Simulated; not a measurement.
# MnSb: density-of-states calculation (part 2 of 2)

MnSb (P1, 8 atoms in the cell); DFT with PBE, PAW plane waves, U = 4.34 eV, J = 0.58 eV on Mn d, spin-polarised; cutoff 420 eV, 3×5×3 k-mesh, Fermi–Dirac smearing, collinear spins. The structure is a deliberately distorted cell. It belongs to a series of runs on one base structure; here: another self-consistent electronic state.

Geometry of the input (Å; fractional positions):
```
1.8814  3.6264  -5.8285
-2.0221  3.4839  -0.1380
2.2490  3.3912  5.8144
Sb 0.0664  0.3118  0.2935
Sb 0.5396  0.3569  0.7825
Sb 0.4915  0.6173  0.2158
Sb 0.9603  0.6899  0.7176
Mn 0.9985  0.0199  0.0023
Mn 0.4954  0.9789  0.4969
Mn 0.2614  0.9620  0.7741
Mn 0.7363  0.0178  0.2353
```

## What the program printed, continued
```
  k-point 0 ↑: bands = ["-69.0611", "-68.9562", "-68.9109", "-64.5299", "-37.8636", "-37.8262", "-37.7798", "-37.7587", "-37.7379", "-37.6985", "-37.6627", "-37.6522", "-37.6328", "-33.4359", "-33.3621", "-33.3469", "-15.9204", "-15.9172", "-15.9035", "-15.8976", "-15.8920", "-15.8855", "-15.8815", "-15.8787", "-15.8774", "-15.8755", "-15.8701", "-15.8682", "-15.8658", "-15.8634", "-15.8606", "-15.8584", "-15.8546", "-15.8516", "-15.8489", "-15.8462", "1.0820", "3.2398", "3.2623", "3.8740", "6.5538", "6.6371", "6.9255", "7.0514", "7.3541", "7.3890", "7.4549", "7.5339", "7.6335", "7.7250", "7.7873", "8.0046", "8.1138", "8.2012", "8.3863", "8.5333", "8.8243", "9.3924", "10.7187", "11.4394", "12.3316", "12.6898", "12.9333", "13.3204", "14.0398", "14.2185", "14.8257", "15.1571", "15.3444", "15.5675", "15.9044", "16.3043", "16.4819", "17.0509", "17.5482", "18.2504", "18.5741", "18.6123", "18.8153", "19.1766", "19.5261", "19.9710", "20.0985"]
  k-point 1 ↑: bands = ["-69.0611", "-68.9562", "-68.9109", "-64.5300", "-37.8636", "-37.8262", "-37.7799", "-37.7587", "-37.7379", "-37.6985", "-37.6627", "-37.6522", "-37.6328", "-33.4359", "-33.3621", "-33.3469", "-15.9206", "-15.9179", "-15.8998", "-15.8963", "-15.8909", "-15.8861", "-15.8826", "-15.8779", "-15.8772", "-15.8748", "-15.8718", "-15.8687", "-15.8662", "-15.8644", "-15.8612", "-15.8589", "-15.8550", "-15.8505", "-15.8497", "-15.8467", "1.5017", "2.4441", "3.1011", "3.8512", "6.8010", "6.9823", "7.0252", "7.1623", "7.3008", "7.3347", "7.5021", "7.5728", "7.6876", "7.7923", "7.8433", "7.8606", "7.9319", "8.1825", "8.2757", "9.2461", "9.7768", "9.9550", "10.6562", "10.8349", "11.4248", "11.7566", "12.5229", "12.9569", "13.4545", "14.4377", "14.7148", "14.9717", "15.3432", "15.5815", "15.7250", "16.0877", "17.0653", "17.5940", "17.7470", "18.1149", "18.3633", "18.8384", "19.6960", "19.9266", "20.1858", "20.3361", "20.4503"]
  k-point 2 ↑: bands = ["-69.0611", "-68.9561", "-68.9109", "-64.5300", "-37.8636", "-37.8262", "-37.7798", "-37.7587", "-37.7379", "-37.6985", "-37.6627", "-37.6522", "-37.6328", "-33.4359", "-33.3621", "-33.3469", "-15.9199", "-15.9187", "-15.8999", "-15.8967", "-15.8914", "-15.8857", "-15.8813", "-15.8791", "-15.8772", "-15.8754", "-15.8711", "-15.8682", "-15.8663", "-15.8646", "-15.8619", "-15.8591", "-15.8554", "-15.8503", "-15.8488", "-15.8463", "1.4431", "2.5397", "3.2846", "3.6069", "6.7628", "6.8537", "7.0478", "7.2224", "7.2947", "7.4197", "7.4998", "7.6248", "7.7150", "7.7882", "7.8140", "7.9802", "8.1165", "8.1896", "8.2639", "8.9148", "9.3396", "9.8155", "10.5217", "11.0378", "12.0745", "12.1703", "12.6406", "13.2265", "13.4349", "13.9253", "14.7492", "14.8438", "15.2936", "15.4270", "15.6122", "16.2063", "16.9450", "17.4195", "17.6733", "17.8956", "18.2284", "18.4370", "19.4898", "19.6124", "19.7985", "20.1974", "21.0169"]
  k-point 22 ↓: bands = ["-68.8655", "-64.6996", "-64.6502", "-64.6334", "-37.7313", "-37.6374", "-37.5347", "-33.5689", "-33.5444", "-33.5336", "-33.5196", "-33.4958", "-33.4735", "-33.4693", "-33.4630", "-33.4540", "-15.9587", "-15.9378", "-15.9310", "-15.9256", "-15.9208", "-15.9193", "-15.9104", "-15.9079", "-15.9052", "-15.9028", "-15.8983", "-15.8964", "-15.8938", "-15.8906", "-15.8876", "-15.8799", "-15.8722", "-15.8688", "-15.8682", "-15.8622", "2.8108", "3.1178", "3.4550", "3.6677", "6.9263", "7.0036", "7.5266", "7.7063", "7.8747", "8.1143", "8.2642", "8.6763", "9.4546", "9.6616", "10.2869", "10.4949", "10.7896", "11.1905", "11.4015", "11.9998", "12.7241", "13.5806", "14.2622", "14.5348", "14.6675", "14.7560", "14.9651", "15.1064", "15.2367", "15.4473", "15.5590", "15.6591", "15.8181", "16.0338", "16.3494", "16.5709", "17.1430", "17.7480", "18.0534", "18.1308", "18.6440", "19.1481", "19.5081", "20.2773", "20.9891", "22.5402", "22.6672"]
Occupation matrices written to [file]
--- Löwdin populations: 8 sites ---
  site symbol       q [e]    m [muB]
     0     Sb     15.6147    -0.2187
     1     Sb     15.6514    -0.2824
     2     Sb     15.6421    -0.1353
     3     Sb     15.6409    -0.3052
     4     Mn     14.1999     4.2104
     5     Mn     14.2049     4.1723
     6     Mn     14.1793     4.2393
     7     Mn     14.1971    -4.2300
  spilling = 0.005582 (of n_electrons = 120.000000)
```

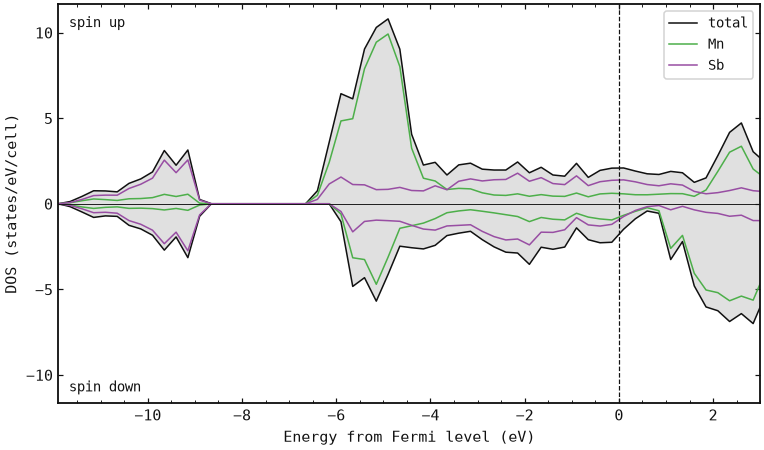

Fig. 1: Density of states (projected on Löwdin-orthogonalised atomic shells), with energies from the Fermi level. There are states at the Fermi level: a metal at this level of theory.

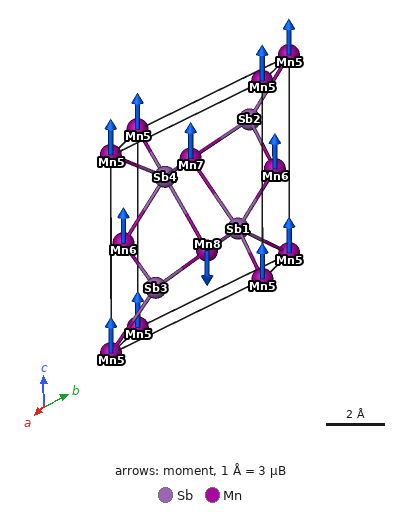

Fig. 2: Magnetic moments of the sites as blue arrows (ball-and-stick view of the cell of the calculation, set on other vectors, seen slightly off an axis; atoms are numbered from 1 in the order of the input); small moments hardly show. The run is collinear, so the axis drawn is arbitrary. Site moments: Mn7 (3.94 μB); Mn5 (3.93 μB); Mn6 (3.89 μB); Mn8 (−3.85 μB); Sb4 (−0.14 μB); Sb2 (−0.11 μB); Sb1 (−0.09 μB). They are counted near the atoms and needn't add up to the moment of the cell.

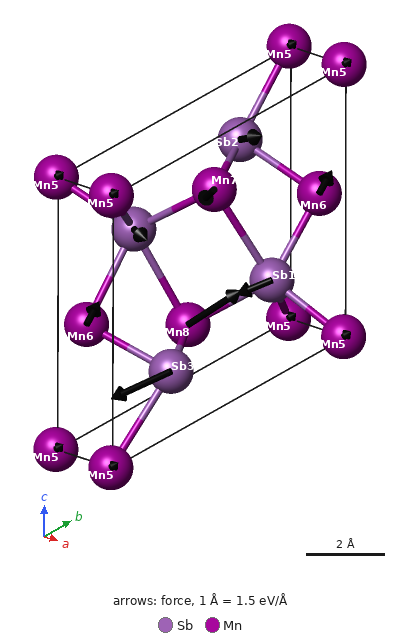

Fig. 3: Forces on the atoms as black arrows (ball-and-stick view of the cell of the calculation, set on other vectors, seen slightly off an axis; atoms are numbered from 1 in the order of the input). The largest act on Mn8 (2.84 eV/Å); Sb3 (2.81 eV/Å); Mn7 (1.57 eV/Å); Sb1 (1.55 eV/Å), among others. The geometry is not a stationary point of this energy.

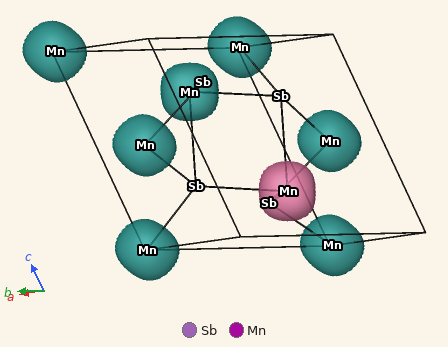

Fig. 4: Isosurfaces of the magnetisation density (up minus down) at +0.2 (teal) and −0.2 e/Å³ (pink), seen at an oblique angle. Sticks mark near contacts. The outline is the cell set on symmetry axes of the magnetic structure. The largest spin moments sit on Mn: +3.9 μB (×3) and −3.8 μB in one cell of 8 atoms: ferrimagnetic. The cell of the calculation (8 atoms) carries 7.5 μB net. The fields are those of the smooth PAW valence density.

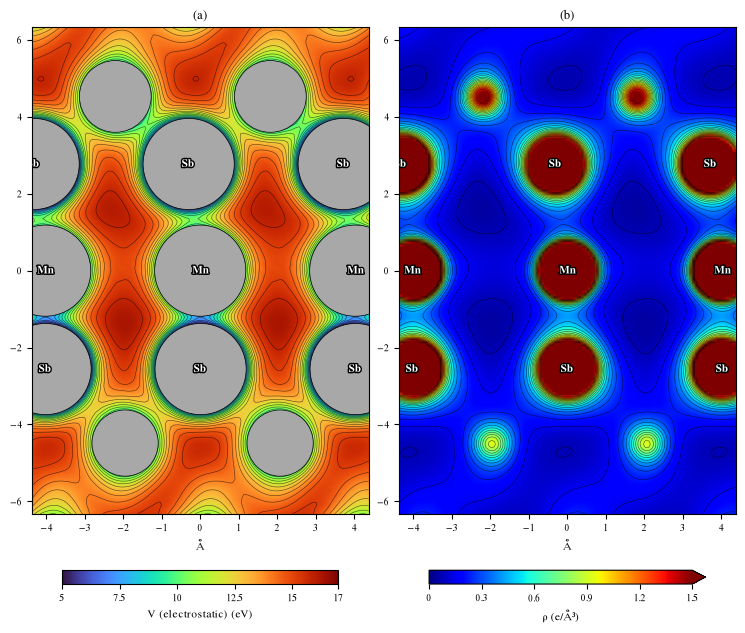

Fig. 5: (a) electrostatic potential energy of an electron; (b) valence electron density on the (011̄) plane of the conventional cell of the magnetic structure. Grey discs, where drawn, cover atomic cores. The section cuts through Sb and Mn sites. Mn–Sb (2.56 Å): ρ at the midpoint is about 0.43 e/Å³. Away from the nuclei the density in this plane falls to 0.05 e/Å³ at its lowest. Outside the cores the potential energy rises away from the atoms and is highest about 2.3 Å from the nearest atoms; outside the discs it spans about 11 eV, and its zero is arbitrary.

Timing: the run behind this (8 atoms in its input) took 75 s of wall time on one thread of Intel Xeon Platinum 8488C (Sapphire Rapids). Command: `dft run input.yaml --threads 1 --pin off --max-ram 2560MiB --backend cpu --events-out ev --progress --plain --runs-dir out`. The host was shared, so the time is rough. The program was a development build.
